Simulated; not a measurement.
## WBr₂: geometry relaxation (part 2 of 2)

The same run, continued: WBr₂ (P4₂/mnm, 6 atoms in the cell); DFT with PBEsol, PAW plane waves, no spin polarisation; cutoff 420 eV, 5×5×9 k-mesh, Fermi–Dirac smearing of 0.0207 eV. The structure is a generated one, with these elements put on the sites of a known structure type; it need not be a known phase.

Geometry of the input (Å; fractional positions):
```
6.5775  0.0000  0.0000
0.0000  6.5775  0.0000
0.0000  0.0000  3.7489
W  0.0000  0.0000  0.0000
W  0.5000  0.5000  0.5000
Br 0.3000  0.3000  0.0000
Br 0.2000  0.8000  0.5000
Br 0.7000  0.7000  0.0000
Br 0.8000  0.2000  0.5000
```

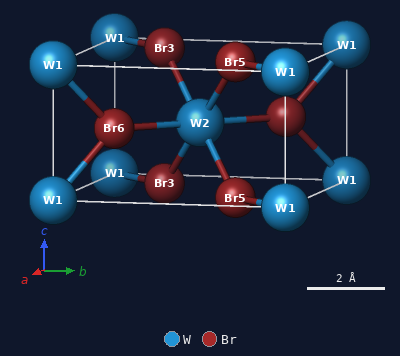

*The geometry at step 2 of the log (ball-and-stick view of the cell of the calculation, seen slightly off an axis; atoms are numbered from 1 in the order of the input).*

**Log, continued**
```
SCF iter   1: F=—  HF=-31456.590034 eV  |F-HF|=—  |Δ(HF+E_count)|=         —  Δρ=5.19e-3  dr2=6.24e-2  ethr=1.11e-4  ⟨swp⟩=2.0  Hψ=6119  notcnv=0
preconditioner: auto → LDOS  [metal: Δε(μ)=0.002 eV  Ē_g=8.772 eV  σ=0.021 eV  W_gap=0.02  n_scr=38 (ndim 8)  ℏωp=20.4 eV  f_vac=0.038  D(μ)=6.18/eV (n_scr^D=50)  β→1.0]
SCF iter   2: F=—  HF=-31456.573829 eV  |F-HF|=—  |Δ(HF+E_count)|=   1.62e-2  Δρ=2.20e-3  dr2=9.83e-3  ethr=1.11e-4  ⟨swp⟩=2.3  Hψ=1682  notcnv=0
SCF iter   3: F=—  HF=-31456.572377 eV  |F-HF|=—  |Δ(HF+E_count)|=   1.45e-3  Δρ=1.27e-3  dr2=2.80e-3  ethr=1.76e-5  ⟨swp⟩=2.0  Hψ=1726  notcnv=0
SCF iter   4: F=—  HF=-31456.571556 eV  |F-HF|=—  |Δ(HF+E_count)|=   8.20e-4  Δρ=4.05e-4  dr2=4.06e-4  ethr=4.99e-6  ⟨swp⟩=2.2  Hψ=1628  notcnv=0
SCF iter   5: F=—  HF=-31456.571453 eV  |F-HF|=—  |Δ(HF+E_count)|=   1.04e-4  Δρ=5.23e-5  dr2=2.44e-6  ethr=7.24e-7  ⟨swp⟩=2.0  Hψ=1518  notcnv=0
SCF iter   6: F=-31456.571453 eV  HF=-31456.571453 eV  |F-HF|=9.32e-8  |Δ(HF+E_count)|=   5.80e-7  Δρ=1.47e-5  dr2=2.26e-7  ethr=1.07e-9  ⟨swp⟩=14.4  Hψ=9575  notcnv=0
SCF 4 converged in 6 iterations: F = -31456.571453 eV  dr2 = 2.26e-7
  Residual-converged pass: ⟨swp⟩=1.0  Hψ=1141  notcnv=0  max |occ|·‖R‖ = 7.0e-9 eV (tolerance 1.0e-8 eV)  dr2=2.26e-7  dr2_onsite=4.76e-9  max |Δocc| = 2.2e-10
relax step   4: F+E_penalty+E_count = -31456.57145323 eV  Δ(F+E_penalty+E_count) = -1.413e-1 eV  max|allowed force component| = 8.003e-2 eV/Å  Δτ_max = 0.0244 Å  P = +0.189 GPa  Ω = 132.816 Å³  energy of the carried Pulay correction = +3.857e-3 eV  (6 SCF iters, dr2 threshold 6.00e-7 eV, accepted)
Crystal: 6 atoms, lattice volume = 132.828 Å³
Basis set: ecut = 420 eV, 2607 PW (Γ), exchange–correlation on 90×90×54 points (8 copies of the dense FFT grid, shifted against one another)
iter 1 solved again at ethr=2.77e-6 eV; its pass at ethr=3.10e-3 eV (dr2=1.55e-3 eV) is discarded
SCF iter   1: F=—  HF=-31456.574388 eV  |F-HF|=—  |Δ(HF+E_count)|=         —  Δρ=1.09e-3  dr2=1.56e-3  ethr=2.77e-6  ⟨swp⟩=2.4  Hψ=6079  notcnv=0
preconditioner: auto → LDOS  [metal: Δε(μ)=0.058 eV  Ē_g=8.672 eV  σ=0.021 eV  W_gap=0.46  n_scr=38 (ndim 8)  ℏωp=20.4 eV  f_vac=0.035  D(μ)=6.69/eV (n_scr^D=70)  β→1.0]
SCF iter   2: F=—  HF=-31456.574028 eV  |F-HF|=—  |Δ(HF+E_count)|=   3.60e-4  Δρ=4.56e-4  dr2=2.72e-4  ethr=2.77e-6  ⟨swp⟩=2.3  Hψ=1482  notcnv=0
SCF iter   3: F=—  HF=-31456.573984 eV  |F-HF|=—  |Δ(HF+E_count)|=   4.37e-5  Δρ=2.29e-4  dr2=7.76e-5  ethr=4.86e-7  ⟨swp⟩=2.6  Hψ=1876  notcnv=0
SCF iter   4: F=—  HF=-31456.573967 eV  |F-HF|=—  |Δ(HF+E_count)|=   1.77e-5  Δρ=9.15e-5  dr2=1.90e-5  ethr=1.39e-7  ⟨swp⟩=1.9  Hψ=1150  notcnv=0
SCF iter   5: F=—  HF=-31456.573962 eV  |F-HF|=—  |Δ(HF+E_count)|=   4.60e-6  Δρ=2.23e-5  dr2=8.83e-7  ethr=3.38e-8  ⟨swp⟩=2.0  Hψ=1437  notcnv=0
SCF iter   6: F=-31456.573962 eV  HF=-31456.573962 eV  |F-HF|=4.44e-8  |Δ(HF+E_count)|=   1.95e-7  Δρ=4.65e-6  dr2=5.15e-8  ethr=7.15e-10  ⟨swp⟩=12.2  Hψ=8527  notcnv=0
SCF 5 converged in 6 iterations: F = -31456.573962 eV  dr2 = 5.15e-8
relax step   5: F+E_penalty+E_count = -31456.57396177 eV  Δ(F+E_penalty+E_count) = -2.509e-3 eV  max|allowed force component| = 4.919e-3 eV/Å  Δτ_max = 0.0129 Å  P = +0.027 GPa  Ω = 132.828 Å³  energy of the carried Pulay correction = +3.855e-3 eV  (6 SCF iters, dr2 threshold 4.00e-7 eV, accepted)
Crystal: 6 atoms, lattice volume = 132.883 Å³
iter 1 solved again at ethr=5.50e-8 eV; its pass at ethr=3.10e-3 eV (dr2=3.08e-5 eV) is discarded
SCF iter   1: F=—  HF=-31456.574057 eV  |F-HF|=—  |Δ(HF+E_count)|=         —  Δρ=1.71e-4  dr2=3.74e-5  ethr=5.50e-8  ⟨swp⟩=3.0  Hψ=5698  notcnv=0
preconditioner: auto → LDOS  [metal: Δε(μ)=0.060 eV  Ē_g=8.663 eV  σ=0.021 eV  W_gap=0.45  n_scr=38 (ndim 8)  ℏωp=20.4 eV  f_vac=0.035  D(μ)=6.63/eV (n_scr^D=70)  β→1.0]
SCF iter   2: F=—  HF=-31456.574051 eV  |F-HF|=—  |Δ(HF+E_count)|=   6.83e-6  Δρ=8.01e-5  dr2=8.69e-6  ethr=5.50e-8  ⟨swp⟩=2.0  Hψ=1686  notcnv=0
SCF iter   3: F=—  HF=-31456.574045 eV  |F-HF|=—  |Δ(HF+E_count)|=   5.99e-6  Δρ=2.75e-5  dr2=1.11e-6  ethr=1.55e-8  ⟨swp⟩=2.5  Hψ=1796  notcnv=0
SCF iter   4: F=—  HF=-31456.574044 eV  |F-HF|=—  |Δ(HF+E_count)|=   2.89e-7  Δρ=9.04e-6  dr2=1.75e-7  ethr=1.98e-9  ⟨swp⟩=2.3  Hψ=1498  notcnv=0
SCF iter   5: F=-31456.574044 eV  HF=-31456.574044 eV  |F-HF|=7.45e-9  |Δ(HF+E_count)|=   3.92e-8  Δρ=2.27e-6  dr2=9.77e-9  ethr=4.76e-11  ⟨swp⟩=8.9  Hψ=7291  notcnv=0
SCF 6 converged in 5 iterations: F = -31456.574044 eV  dr2 = 9.77e-9
relax step   6: F+E_penalty+E_count = -31456.57404426 eV  Δ(F+E_penalty+E_count) = -8.249e-5 eV  max|allowed force component| = 1.516e-4 eV/Å  Δτ_max = 0.0015 Å  P = +0.001 GPa  Ω = 132.883 Å³  energy of the carried Pulay correction = +3.847e-3 eV  (5 SCF iters, dr2 threshold 2.67e-8 eV, accepted)
Basis set: ecut = 420 eV, 2607 PW (Γ), exchange–correlation on 90×90×48 points (8 copies of the dense FFT grid, shifted against one another)
Initial wavefunctions: pseudopotential atomic-orbital guess (no wavefunctions were taken with the density)
iter 1 solved again at ethr=1.21e-7 eV; its pass at ethr=3.10e-3 eV (dr2=6.80e-5 eV) is discarded
SCF iter   1: F=—  HF=-31456.570187 eV  |F-HF|=—  |Δ(HF+E_count)|=         —  Δρ=1.97e-4  dr2=6.78e-6  ethr=1.21e-7  ⟨swp⟩=4.1  Hψ=8386  notcnv=0
preconditioner: auto → LDOS  [metal: Δε(μ)=0.060 eV  Ē_g=8.664 eV  σ=0.021 eV  W_gap=0.45  n_scr=38 (ndim 8)  ℏωp=20.4 eV  f_vac=0.036  D(μ)=6.61/eV (n_scr^D=70)  β→1.0]
SCF iter   2: F=—  HF=-31456.570185 eV  |F-HF|=—  |Δ(HF+E_count)|=   1.98e-6  Δρ=1.74e-5  dr2=2.50e-7  ethr=1.21e-8  ⟨swp⟩=2.2  Hψ=1768  notcnv=0
SCF iter   3: F=—  HF=-31456.570185 eV  |F-HF|=—  |Δ(HF+E_count)|=   5.33e-7  Δρ=5.38e-6  dr2=3.85e-8  ethr=4.46e-10  ⟨swp⟩=2.2  Hψ=1871  notcnv=0
SCF iter   4: F=—  HF=-31456.570185 eV  |F-HF|=—  |Δ(HF+E_count)|=   1.26e-8  Δρ=1.66e-6  dr2=5.85e-9  ethr=6.87e-11  ⟨swp⟩=2.0  Hψ=1806  notcnv=0
SCF iter   5: F=—  HF=-31456.570185 eV  |F-HF|=—  |Δ(HF+E_count)|=   1.23e-9  Δρ=6.96e-7  dr2=7.21e-10  ethr=1.05e-11  ⟨swp⟩=2.0  Hψ=1499  notcnv=0
SCF iter   6: F=-31456.570185 eV  HF=-31456.570185 eV  |F-HF|=4.37e-11  |Δ(HF+E_count)|=  1.93e-10  Δρ=1.80e-7  dr2=5.79e-11  ethr=1.00e-12  ⟨swp⟩=6.8  Hψ=6121  notcnv=0
SCF 7 converged in 6 iterations: F = -31456.570185 eV  dr2 = 5.79e-11
  greatest PAW one-centre occupation: 1.000 electrons in one spin orbital (limit 2), on the W atom at site 0 (counted from 0), in its partial waves of l = 0
relax step   7: F+E_penalty+E_count = -31456.57018541 eV  Δ(F+E_penalty+E_count) = +3.859e-3 eV  max|allowed force component| = 3.063e-4 eV/Å  Δτ_max = 0.0000 Å  P = -0.000 GPa  Ω = 132.883 Å³  stress off target by 4.19e-3 GPa  SCF on the basis re-selected at this cell (its energy is not comparable with the rows above)  (6 SCF iters)
basis re-selected at this cell: Δ(F+E_penalty+E_count) = +3.859e-3 eV, ΔP = -0.001 GPa vs the last step (what re-selecting the basis moved, of the pressure what is left beyond the Pulay correction that the steps carried, after the strain that the cell walked since its last selection, with what the two solves' SCF thresholds leave and, on support functions, any second-order correction that the steps lacked; it is no measure of the basis error at this ecutwfc). The dense FFT grid was sized anew with the basis: this SCF ran on 45×45×24 points, the steps before it on 45×45×27, so part of this shift can come from that change (see relax.cell in the input reference). This SCF's stress stands 4.19e-3 GPa from its target on what of the cell is left free (relax.cell.stress_tol is 5.00e-2 GPa) and its largest allowed force component is 3.06e-4 eV/Å (relax.f_tol is 3.00e-2 eV/Å): within both
SCF converged after 6 iterations
Free energy (F): -31456.570185 eV
Harris-Foulkes:  -31456.570185 eV  (|F-HF|=4.37e-11)
Internal energy: -31456.561342 eV  (E = F + TS)
E sigma→0 (E₀):  -31456.565764 eV
Entropy (-TS):   -0.008843 eV (-1.474 meV/atom)
Fermi energy:    10.941619 eV
--- Per-component energies (eV) ---
  E_band       = -439.312847
  E_kinetic    = 1443.019519
  E_local      = -3335.195765  (includes V_loc(G=0)·N_el)
  E_nonlocal   = 293.435358
  E_hartree    = 1177.996353
  E_xc         = -1575.781926
  E_vxc        = -892.277784  (∫ρ·V_xc dr)
  E_paw        = -25686.318957  (= ΣΔE_a)
  E_vpaw       = -304.286421  (= ΣTr[D̂ρ^β])
  E_aug_tail   = -0.000116  (compensation charges beyond the density's cutoff)
  E_ewald      = -3774.528474
  E_core_change = 0.812666  (= ΣΔE_core)
  E_smearing   = -0.008843  (= −TS)
  E_closure    = 0.000000  (closes the sum)
  Σ components = -31456.570185   (vs F -31456.570185, Δ=0.00e0)
--- Forces (eV/Å), atoms counted from 1 ---
  atom   1  W     -0.00000000     0.00000000    -0.00000000
  atom   2  W     -0.00000000     0.00000000     0.00000000
  atom   3  Br    -0.00030625    -0.00030625    -0.00000000
  atom   4  Br     0.00030625    -0.00030625     0.00000000
  atom   5  Br     0.00030625     0.00030625     0.00000000
  atom   6  Br    -0.00030625     0.00030625    -0.00000000
  max |Σ_I F_I| component: 6.07e-29 eV/Å
--- Stress (GPa, compression-positive) ---
       -0.002452       0.000000      -0.000000
        0.000000      -0.002452       0.000000
       -0.000000       0.000000       0.004188
  P = ⅓ Tr σ = -0.0002 GPa (-0.002 kbar)
--- Band table (eV; the first three rows and the last of 30) ---
  k-point 0: bands = ["-63.5355", "-63.5355", "-28.0102", "-28.0102", "-27.8409", "-27.8409", "-27.6448", "-27.6433", "-7.4017", "-6.3754", "-6.3754", "-6.3554", "1.6270", "3.4995", "3.6880", "4.4640", "4.4640", "6.0244", "6.0244", "6.9795", "7.1403", "7.1403", "7.7674", "8.0381", "8.3076", "8.3095", "9.5598", "10.6217", "10.6217", "11.4177", "12.1706", "12.4978", "13.4909", "13.4909"]
  k-point 1: bands = ["-63.5350", "-63.5350", "-28.0074", "-28.0074", "-27.8394", "-27.8394", "-27.6626", "-27.6612", "-7.3006", "-6.3451", "-6.3451", "-6.2971", "1.7930", "3.6301", "3.7744", "4.3671", "4.3671", "5.8780", "5.8780", "6.1111", "7.0140", "7.0140", "7.1434", "7.7726", "8.6884", "8.8937", "9.4996", "10.5312", "10.5312", "11.6617", "12.0986", "13.0478", "13.2276", "13.2276"]
  k-point 2: bands = ["-63.5336", "-63.5336", "-28.0001", "-28.0001", "-27.8356", "-27.8356", "-27.7074", "-27.7063", "-7.0209", "-6.2670", "-6.2670", "-6.1554", "2.2488", "3.9586", "4.0150", "4.1320", "4.1320", "4.8088", "5.5664", "5.5664", "5.7066", "6.5926", "6.5926", "7.6513", "9.4343", "9.4451", "9.7615", "10.5220", "10.5220", "11.8605", "12.0375", "13.0869", "13.0869", "13.6027"]
  k-point 29: bands = ["-63.5311", "-63.5311", "-27.9864", "-27.9864", "-27.8286", "-27.8285", "-27.7903", "-27.7903", "-6.2243", "-6.1403", "-6.1170", "-6.0297", "2.7306", "2.7603", "3.5520", "3.5625", "4.1613", "4.4739", "4.6185", "4.9023", "6.2995", "6.3787", "6.7557", "6.9149", "9.5133", "9.7600", "10.2288", "10.6244", "11.7836", "11.9319", "12.4361", "12.8267", "13.4636", "13.5439"]
--- Relaxed structure (6 steps of the walk, 6 accepted, 1 SCFs on fresh bases) ---
  F+E_penalty+E_count = -31456.57018541 eV   max|allowed force component| = 3.063e-4 eV/Å   (the final SCF, on the basis selected at the relaxed cell)
  cell:  # Å, volume = 132.8827 Å³
    - [6.330846191349893, -1.7421569112370886e-33, 0.0]
    - [-1.7421569112370886e-33, 6.330846191349893, 0.0]
    - [0.0, 0.0, 3.3154693508803543]
  atoms:
    - { symbol: W, position: [-1.5824263371346062e-18, 4.395628714262766e-19, 0.0] }
    - { symbol: W, position: [0.49999999999999994, 0.49999999999999994, 0.5] }
    - { symbol: Br, position: [0.28133126439985473, 0.28133126439985473, 0.0] }
    - { symbol: Br, position: [0.2186687356001452, 0.7813312643998547, 0.5] }
    - { symbol: Br, position: [0.7186687356001451, 0.7186687356001451, 0.0] }
    - { symbol: Br, position: [0.7813312643998547, 0.2186687356001452, 0.5] }
--- Löwdin populations: 6 sites ---
  site symbol       q [e]
     0      W     13.9527
     1      W     13.9527
     2     Br      6.9065
     3     Br      6.9065
     4     Br      6.9065
     5     Br      6.9065
  spilling = 0.008370 (of n_electrons = 56.000000)
--- Bader charges: 6 sites ---
  site symbol  charge [e]  shift [e]
     0      W      1.0162     0.0042
     1      W      1.0161     0.0042
     2     Br     -0.5081     0.0021
     3     Br     -0.5081     0.0021
     4     Br     -0.5081     0.0021
     5     Br     -0.5081     0.0021
  estimated error of the sums over rays = 3.1e-4 e
```

**Trajectory as extended XYZ (Å, eV, eV/Å), 7 frames, from step=1 to step=7**
```
6
Lattice="6.5775 0.0000 0.0000 0.0000 6.5775 0.0000 0.0000 0.0000 3.7489" Properties=species:S:1:pos:R:3:forces:R:3 step=1 energy=-31455.18217 pressure_GPa=-10.48
W     0.0000    0.0000    0.0000    0.0000   0.0000   0.0000
W     3.2887    3.2887    1.8744    0.0000   0.0000   0.0000
Br    1.9732    1.9732    0.0000   -0.1952  -0.1952   0.0000
Br    1.3155    5.2620    1.8744    0.1952  -0.1952   0.0000
Br    4.6042    4.6042    0.0000    0.1952   0.1952   0.0000
Br    5.2620    1.3155    1.8744   -0.1952   0.1952   0.0000
6
Lattice="6.2668 0.0000 0.0000 0.0000 6.2668 0.0000 0.0000 0.0000 3.5662" Properties=species:S:1:pos:R:3:forces:R:3 step=2 energy=-31456.35208 pressure_GPa=-3.45
W     0.0000    0.0000    0.0000    0.0000   0.0000   0.0000
W     3.1334    3.1334    1.7831    0.0000   0.0000   0.0000
Br    1.8343    1.8343    0.0000   -0.3517  -0.3517   0.0000
Br    1.2991    4.9678    1.7831    0.3517  -0.3517   0.0000
Br    4.4325    4.4325    0.0000    0.3517   0.3517   0.0000
Br    4.9678    1.2991    1.7831   -0.3517   0.3517   0.0000
6
Lattice="6.1601 0.0000 0.0000 0.0000 6.1601 0.0000 0.0000 0.0000 3.3845" Properties=species:S:1:pos:R:3:forces:R:3 step=3 energy=-31456.43018 pressure_GPa=3.99
W     0.0000    0.0000    0.0000    0.0000   0.0000   0.0000
W     3.0801    3.0801    1.6923    0.0000   0.0000   0.0000
Br    1.7244    1.7244    0.0000    0.4557   0.4557   0.0000
Br    1.3557    4.8045    1.6923   -0.4557   0.4557   0.0000
Br    4.4357    4.4357    0.0000   -0.4557  -0.4557   0.0000
Br    4.8045    1.3557    1.6923    0.4557  -0.4557   0.0000
6
Lattice="6.3151 0.0000 0.0000 0.0000 6.3151 0.0000 0.0000 0.0000 3.3304" Properties=species:S:1:pos:R:3:forces:R:3 step=4 energy=-31456.57145 pressure_GPa=0.19
W     0.0000    0.0000    0.0000    0.0000   0.0000   0.0000
W     3.1575    3.1575    1.6652    0.0000   0.0000   0.0000
Br    1.7843    1.7843    0.0000   -0.0800  -0.0800   0.0000
Br    1.3732    4.9419    1.6652    0.0800  -0.0800   0.0000
Br    4.5307    4.5307    0.0000    0.0800   0.0800   0.0000
Br    4.9419    1.3732    1.6652   -0.0800   0.0800   0.0000
6
Lattice="6.3338 0.0000 0.0000 0.0000 6.3338 0.0000 0.0000 0.0000 3.3110" Properties=species:S:1:pos:R:3:forces:R:3 step=5 energy=-31456.57396 pressure_GPa=0.03
W     0.0000    0.0000    0.0000    0.0000   0.0000   0.0000
W     3.1669    3.1669    1.6555    0.0000   0.0000   0.0000
Br    1.7809    1.7809    0.0000    0.0049   0.0049   0.0000
Br    1.3860    4.9478    1.6555   -0.0049   0.0049   0.0000
Br    4.5529    4.5529    0.0000   -0.0049  -0.0049   0.0000
Br    4.9478    1.3860    1.6555    0.0049  -0.0049   0.0000
6
Lattice="6.3308 0.0000 0.0000 0.0000 6.3308 0.0000 0.0000 0.0000 3.3155" Properties=species:S:1:pos:R:3:forces:R:3 step=6 energy=-31456.57404 pressure_GPa=0.00
W     0.0000    0.0000    0.0000    0.0000   0.0000   0.0000
W     3.1654    3.1654    1.6577    0.0000   0.0000   0.0000
Br    1.7811    1.7811    0.0000   -0.0002  -0.0002   0.0000
Br    1.3844    4.9465    1.6577    0.0002  -0.0002   0.0000
Br    4.5498    4.5498    0.0000    0.0002   0.0002   0.0000
Br    4.9465    1.3844    1.6577   -0.0002   0.0002   0.0000
6
Lattice="6.3308 0.0000 0.0000 0.0000 6.3308 0.0000 0.0000 0.0000 3.3155" Properties=species:S:1:pos:R:3:forces:R:3 step=7 energy=-31456.57019 pressure_GPa=-0.00
W     0.0000    0.0000    0.0000    0.0000   0.0000   0.0000
W     3.1654    3.1654    1.6577    0.0000   0.0000   0.0000
Br    1.7811    1.7811    0.0000   -0.0003  -0.0003   0.0000
Br    1.3844    4.9465    1.6577    0.0003  -0.0003   0.0000
Br    4.5498    4.5498    0.0000    0.0003   0.0003   0.0000
Br    4.9465    1.3844    1.6577   -0.0003   0.0003   0.0000
```

**Key numbers**

- outcome: converged
- space group (tolerance 0.01 Å): P4₂/mnm (136)
- electrons treated: 56
- free energy: −31456.5702 eV
- Fermi energy: 10.942 eV
- pressure: 0.00 GPa
- final volume: 132.88 Å³
- electronic character: metal
- largest force (length of the vector) at the end: under 0.001 eV/Å
- final cell: a = 6.331 Å, b = 6.331 Å, c = 3.315 Å, α = 90.00°, β = 90.00°, γ = 90.00°
- hardware: 2 threads of Arm Neoverse V2, 24 GiB of memory available, shared host
- wall time: 58 s (CPU time 1.9 min)
- peak memory: 0.51 GiB

**Remarks**

Spin–orbit coupling is left out, which matters for W.
